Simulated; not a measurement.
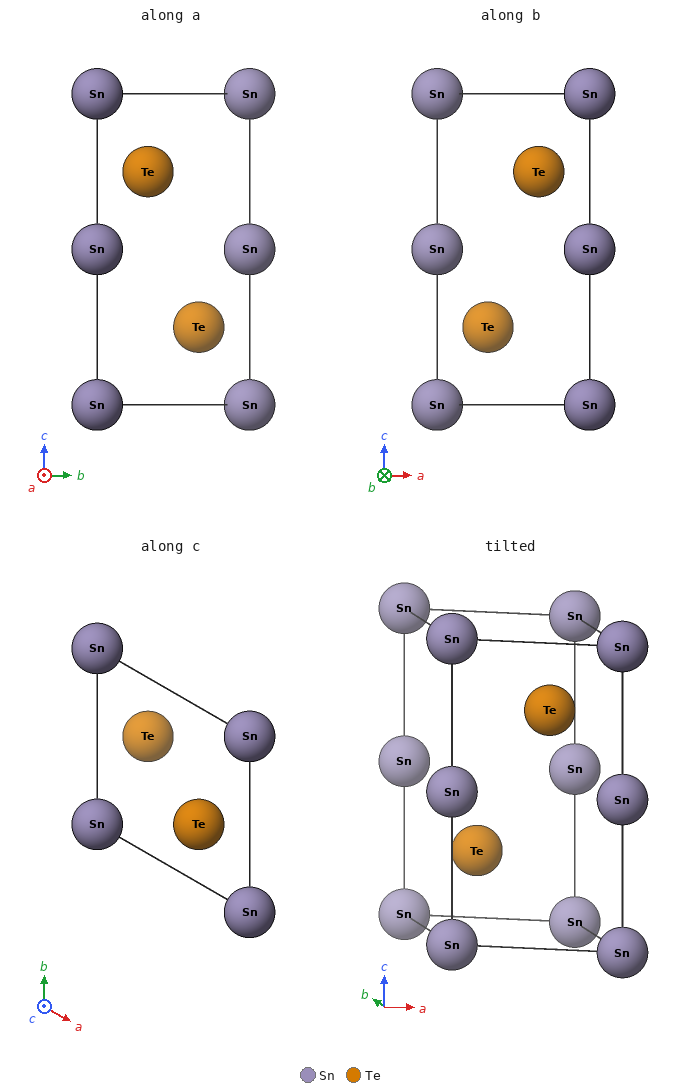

An orthographic spheres-only view of the structure, along the a axis, along the b axis, along the c axis and slightly off an axis. Thin lines show the conventional unit cell, with boundary atoms drawn in all their periodic places.

Lattice parameters: a = 4.444 Å, b = 4.444 Å, c = 7.858 Å, α = 90.00°, β = 90.00°, γ = 120.00°. Put a along x and b in the xy plane.

Set out the cell and atoms as a POSCAR file.

Answer.
```
Sn Te
1.0
     4.444    0.000    0.000
    -2.222    3.849    0.000
     0.000    0.000    7.858
Sn Te
2 2
Direct
  0.0000 0.0000 0.0000
  0.0000 0.0000 0.5000
  0.3333 0.6667 0.2500
  0.6667 0.3333 0.7500
```

The structure was taken from a structure type filled with these elements by a generator (whether the compound takes this form wasn't checked). Earlier steps of the study may have refined or changed the cell and positions. It went into a calculation with the program.

The PBE single point behind this (8 atoms in its input) took 11 s of wall time on one thread of Arm Neoverse V2, with a peak memory of 0.63 GiB. The host was shared with other jobs. The program was a development build.
